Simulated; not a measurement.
# Single-point calculation, with input and output: YbNi$_{2}$P$_{2}$

- system: YbNi$_{2}$P$_{2}$ (5 atoms in the cell)
- method: DFT, PBEsol, dispersion d3bj, plane waves, PAW, no spin polarisation

The structure was built on a prototype by a generator; it need not be a known phase. Figures and captions count atoms from 1; the log counts them from 0 in places.

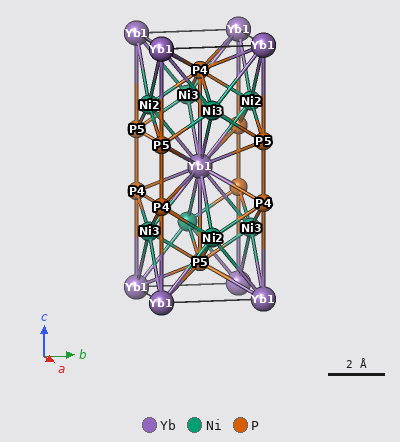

Fig. 1: The structure (ball-and-stick view of the cell 2 times as large as that of the calculation, set on its symmetry axes, seen slightly off an axis; atoms are numbered from 1 in the order of the input). An atom can appear more than once, as a periodic image.

Summary

| quantity | value |
| --- | --- |
| outcome | converged |
| space group (tolerance 0.01 Å) | I4/mmm (139) |
| electrons treated | 70 |
| free energy | −26774.1963 eV |
| Fermi energy | 16.828 eV |
| gap on the k-point mesh | none (metallic) |
| pressure | −5.88 GPa |
| largest force (length of the vector) | 0.009 eV/Å |
| hardware | 8 threads of Intel Xeon (Granite Rapids), 32 GiB of memory available, shared host |
| wall time | 4.9 s (CPU time 32 s) |
| peak memory | 0.74 GiB |

Notes

Settings chosen away from the usual ones: hamiltonian.dispersion set to d3bj; scf.n_extra_bands set to 4; accuracy set to high; basis.ecutwfc removed. The run has no spin polarisation, so a magnetic state may lie lower. The cell is under a tension of 5.9 GPa at this level, so it is not at its equilibrium volume.

Input
```yaml
crystal:
  lattice:
    - [-1.8992664104, 1.8992664104, 4.6500754279]
    - [1.8992664104, -1.8992664104, 4.6500754279]
    - [1.8992664104, 1.8992664104, -4.6500754279]
  atoms:
    - { symbol: Yb, position: [0.0, 0.0, 0.0] }
    - { symbol: Ni, position: [0.75, 0.25, 0.5] }
    - { symbol: Ni, position: [0.25, 0.75, 0.5] }
    - { symbol: P, position: [0.3782550942, 0.3782550942, 0.0] }
    - { symbol: P, position: [0.6217449058, 0.6217449058, 0.0] }
kpoints:
  mp_grid: { grid: [12, 12, 12] }
hamiltonian:
  xc: pbesol
  dispersion: d3bj
scf:
  occupations: { method: gaussian, width: 0.05 }
  n_extra_bands: 4
output:
  forces: true
  eigenvalues: true
  stress: true
accuracy: high
```

Launch command:
```bash
dft run input.yaml --threads 8 --pin off --max-ram 14336MiB --backend cpu --events-out ev --progress --plain --runs-dir out
```

What the program printed
```
scf.n_extra_bands = 4 over 35 filled bands (N_el = 70.0): the run solves 39 bands
Engine: dft, x86_64-unknown-linux-gnu
Pseudopotentials: kind: paw
Pseudopotential: Yb, paw, valence charge 24, recommended cutoff 420 eV (normal), Yb.paw
Pseudopotential: Ni, paw, valence charge 18, recommended cutoff 420 eV (normal), Ni.paw
Pseudopotential: P, paw, valence charge 5, recommended cutoff 420 eV (normal), P.paw
Functional definition: PBEsol
  exchange = pbesol_x
  correlation = pbesol_c
Crystal: 5 atoms, lattice volume = 67.095 Å³
Basis set: ecut = 420 eV, 1299 PW (Γ), exchange–correlation on 90×90×90 points (8 copies of the dense FFT grid, shifted against one another)
Bands: 39, of which v1, the nominal top of the filled ones, is band 35 counted from 1 (34 counted from 0)
Symmetry: 16 space group operations
Space group: I4/mmm (ITA 139), of the structure as read, at distance tolerance 4.1e-5 Å
k-points: 163 of 1728
Non-local potential: Yb, projectors of the file, l = 0: 3, l = 1: 2, l = 2: 2, l = 3: 3
Non-local potential: Ni, projectors of the file, l = 0: 3, l = 1: 2, l = 2: 3, l = 3: 1
Non-local potential: P, projectors of the file, l = 0: 2, l = 1: 2, l = 2: 2
PAW form: soft (Blöchl's): semilocal exchange-correlation on the pseudo side does not see the compensation charge
PAW frozen core: Yb, regenerated for the run's functional, and the local potential with it (the file was generated under x = pbe(κ = 0.804, μ = 0.2195149727645171), c = pbe(β = 0.06672455060314922))
PAW frozen core: Ni, regenerated for the run's functional, and the local potential with it (the file was generated under x = pbe(κ = 0.804, μ = 0.2195149727645171), c = pbe(β = 0.06672455060314922))
PAW frozen core: P, regenerated for the run's functional, and the local potential with it (the file was generated under x = pbe(κ = 0.804, μ = 0.2195149727645171), c = pbe(β = 0.06672455060314922))
PAW one-centre angular grid: Yb, 590 points (default); XC on 64 Gauss nodes
PAW one-centre angular grid: Ni, 590 points (default); XC on 64 Gauss nodes
PAW one-centre angular grid: P, 110 points (default); XC on 64 Gauss nodes
Initial density: superposition of atomic densities (neutral atoms: chi_scale 0, normalization atom), corrected by the library's trained network
Initial wavefunctions: pseudopotential atomic-orbital guess
Functional: x = pbesol(κ = 0.804, μ = 0.12345679012345678), c = pbesol(β = 0.046)
SCF iter   1: F=—  HF=-26774.224283 eV  |F-HF|=—  |Δ(HF+E_count)|=         —  Δρ=2.45e-2  dr2=3.50e-1  ethr=1.77e-3  ⟨swp⟩=6.4  Hψ=28355  notcnv=0
preconditioner: auto → Kerker (q_TF=auto, 2.748 Å⁻¹)  [metal: Δε(μ)=0.006 eV  Ē_g=7.876 eV  σ=0.050 eV  W_gap=0.07  n_scr=32 (ndim 8)  ℏωp=32.7 eV  f_vac=0.000  D(μ)=2.12/eV (n_scr^D=14)]
SCF iter   2: F=—  HF=-26774.200146 eV  |F-HF|=—  |Δ(HF+E_count)|=   2.41e-2  Δρ=5.78e-3  dr2=2.95e-2  ethr=5.00e-4  ⟨swp⟩=2.4  Hψ=10736  notcnv=0  defer=34
SCF iter   3: F=—  HF=-26774.197087 eV  |F-HF|=—  |Δ(HF+E_count)|=   3.06e-3  Δρ=2.15e-3  dr2=5.41e-3  ethr=4.22e-5  ⟨swp⟩=1.7  Hψ=8006  notcnv=0  defer=34
SCF iter   4: F=—  HF=-26774.196320 eV  |F-HF|=—  |Δ(HF+E_count)|=   7.67e-4  Δρ=6.45e-4  dr2=2.05e-4  ethr=7.73e-6  ⟨swp⟩=2.0  Hψ=10399  notcnv=0  defer=34
SCF iter   5: F=—  HF=-26774.196352 eV  |F-HF|=—  |Δ(HF+E_count)|=   3.23e-5  Δρ=2.50e-4  dr2=3.27e-5  ethr=2.93e-7  ⟨swp⟩=2.0  Hψ=11620  notcnv=0  defer=34
SCF iter   6: F=—  HF=-26774.196340 eV  |F-HF|=—  |Δ(HF+E_count)|=   1.16e-5  Δρ=6.32e-5  dr2=3.16e-6  ethr=4.68e-8  ⟨swp⟩=2.0  Hψ=11415  notcnv=0  defer=34
SCF iter   7: F=—  HF=-26774.196341 eV  |F-HF|=—  |Δ(HF+E_count)|=   4.82e-7  Δρ=3.90e-5  dr2=1.50e-6  ethr=4.51e-9  ⟨swp⟩=2.5  Hψ=11567  notcnv=0  defer=34
SCF iter   8: F=—  HF=-26774.196341 eV  |F-HF|=—  |Δ(HF+E_count)|=   4.68e-7  Δρ=1.19e-5  dr2=1.37e-7  ethr=2.15e-9  ⟨swp⟩=2.0  Hψ=10712  notcnv=0  defer=34
iter 9 met the thresholds in force, and the SCF goes on for the forces or the stress (scf.convergence.dr2_threshold)
SCF iter   9: F=-26774.196340 eV  HF=-26774.196340 eV  |F-HF|=9.13e-9  |Δ(HF+E_count)|=   1.38e-8  Δρ=3.49e-6  dr2=9.62e-9  ethr=1.43e-10  ⟨swp⟩=7.2  Hψ=32752  notcnv=0
SCF iter  10: F=—  HF=-26774.196340 eV  |F-HF|=—  |Δ(HF+E_count)|=   1.02e-9  Δρ=3.74e-7  dr2=1.37e-10  ethr=1.37e-11  ⟨swp⟩=2.0  Hψ=7342  notcnv=0
SCF iter  11: F=—  HF=-26774.196340 eV  |F-HF|=—  |Δ(HF+E_count)|=  1.46e-11  Δρ=4.48e-7  dr2=1.03e-10  ethr=1.00e-12  ⟨swp⟩=5.9  Hψ=32263  notcnv=0
SCF iter  12: F=-26774.196340 eV  HF=-26774.196340 eV  |F-HF|=2.18e-11  |Δ(HF+E_count)|=  2.18e-11  Δρ=1.86e-7  dr2=2.25e-11  ethr=1.00e-12  ⟨swp⟩=4.1  Hψ=29446  notcnv=0
SCF 1 converged in 12 iterations: F = -26774.196340 eV  dr2 = 2.25e-11
  greatest PAW one-centre occupation: 1.001 electrons in one spin orbital (limit 2), on the Ni atom at site 2 (counted from 0), in its partial waves of l = 1
```

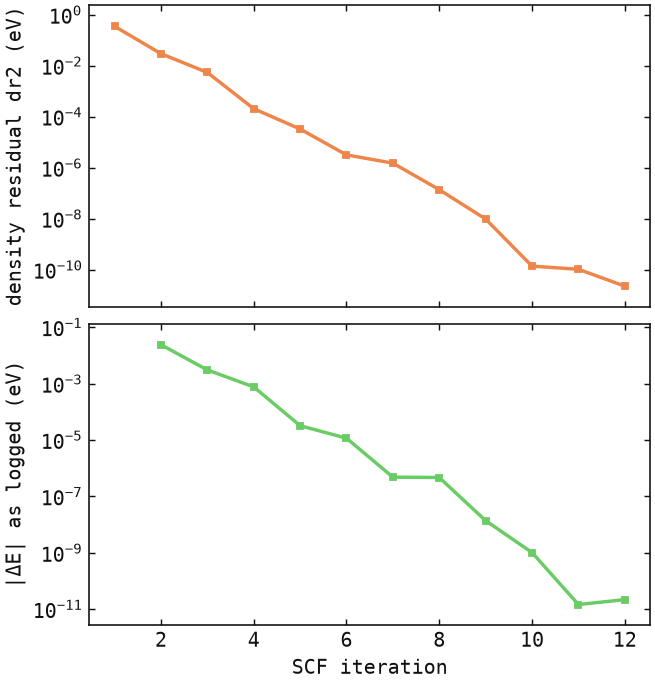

Fig. 2: Convergence of the self-consistent field: density residual dr2 and size of the energy change against the SCF iteration. The residual falls at every step.

```
SCF converged after 12 iterations
Free energy (F): -26774.196340 eV
Harris-Foulkes:  -26774.196340 eV  (|F-HF|=2.18e-11)
Internal energy: -26774.193312 eV  (E = F + TS)
E sigma→0 (E₀):  -26774.194826 eV
Entropy (-TS):   -0.003028 eV (-0.606 meV/atom)
Fermi energy:    16.828419 eV
--- Per-component energies (eV) ---
  E_band       = -388.510978
  E_kinetic    = 1086.642420
  E_local      = -13853.247274  (includes V_loc(G=0)·N_el)
  E_nonlocal   = 1881.899395
  E_hartree    = 5998.221430
  E_xc         = -464.449931
  E_vxc        = -557.946196  (∫ρ·V_xc dr)
  E_paw        = -11530.691834  (= ΣΔE_a)
  E_vpaw       = -942.303597  (= ΣTr[D̂ρ^β])
  E_aug_tail   = 0.000989  (compensation charges beyond the density's cutoff)
  E_ewald      = -9891.779674
  E_disp       = -2.404798  (pairwise vdW)
  E_core_change = 1.615964  (= ΣΔE_core)
  E_smearing   = -0.003028  (= −TS)
  E_closure    = 0.000000  (closes the sum)
  Σ components = -26774.196340   (vs F -26774.196340, Δ=0.00e0)
--- Forces (eV/Å), atoms counted from 1 ---
  atom   1  Yb     0.00000000     0.00000000     0.00000000
  atom   2  Ni     0.00000000     0.00000000     0.00000000
  atom   3  Ni     0.00000000     0.00000000     0.00000000
  atom   4  P      0.00000000    -0.00000000     0.00899237
  atom   5  P      0.00000000     0.00000000    -0.00899237
  max |Σ_I F_I| component: 3.12e-17 eV/Å
--- Stress (GPa, compression-positive) ---
       -5.881346       0.000000       0.000000
        0.000000      -5.881346       0.000000
       -0.000000      -0.000000      -5.864941
  P = ⅓ Tr σ = -5.8759 GPa (-58.759 kbar)
--- Band table (eV; the first three rows and the last of 163) ---
  k-point 0: bands = ["-86.4083", "-86.4002", "-47.0118", "-47.0019", "-46.9762", "-46.9762", "-46.9276", "-46.9276", "-34.3466", "-6.6953", "-6.6651", "-6.6651", "2.5717", "6.8317", "9.0248", "12.0731", "12.0731", "13.2060", "13.2060", "13.2193", "13.2484", "14.5244", "14.5984", "15.2117", "15.2247", "15.2247", "15.9487", "16.1083", "16.1083", "16.2965", "16.3572", "16.4410", "16.4852", "16.4966", "16.4966", "17.5413", "17.5413", "19.9469", "20.7552"]
  k-point 1: bands = ["-86.4080", "-86.4005", "-47.0115", "-47.0023", "-46.9765", "-46.9726", "-46.9312", "-46.9273", "-34.3460", "-6.6921", "-6.6822", "-6.6759", "2.6999", "6.8038", "9.1286", "11.7930", "12.0733", "12.8957", "13.1589", "13.3143", "13.3843", "14.5023", "14.5912", "15.1045", "15.1195", "15.1719", "15.8922", "16.0660", "16.1022", "16.3063", "16.3657", "16.4442", "16.4885", "16.4931", "16.5063", "17.1459", "18.0727", "20.2701", "20.7451"]
  k-point 2: bands = ["-86.4073", "-86.4012", "-47.0105", "-47.0032", "-46.9775", "-46.9629", "-46.9411", "-46.9264", "-34.3443", "-6.7244", "-6.7056", "-6.6836", "3.0411", "6.7430", "9.3637", "11.2492", "12.0784", "12.1853", "13.2168", "13.4407", "13.5933", "14.4040", "14.5702", "14.9211", "14.9215", "15.0353", "15.6190", "16.1035", "16.1977", "16.3204", "16.3826", "16.4507", "16.4851", "16.4937", "16.4992", "16.6922", "19.2483", "20.5124", "20.5399"]
  k-point 162: bands = ["-86.4083", "-86.4002", "-47.0119", "-47.0019", "-46.9762", "-46.9762", "-46.9276", "-46.9276", "-34.3463", "-6.7272", "-6.6650", "-6.6650", "3.6008", "4.6646", "10.6269", "12.3240", "12.3240", "12.5936", "12.5936", "13.2295", "13.2838", "13.8139", "15.2439", "15.3604", "15.3604", "15.5493", "15.9487", "16.3174", "16.3510", "16.3510", "16.3824", "16.4606", "16.5857", "16.5857", "17.4475", "18.7834", "19.1763", "19.1763", "19.3467"]
```

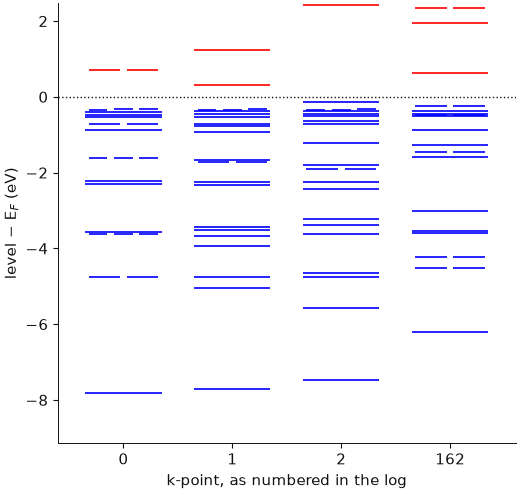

Fig. 3: Kohn–Sham levels near the Fermi level (dotted) at the few k-points that the log prints; levels within 0.02 eV of each other stand side by side. The system is metallic on the full mesh.
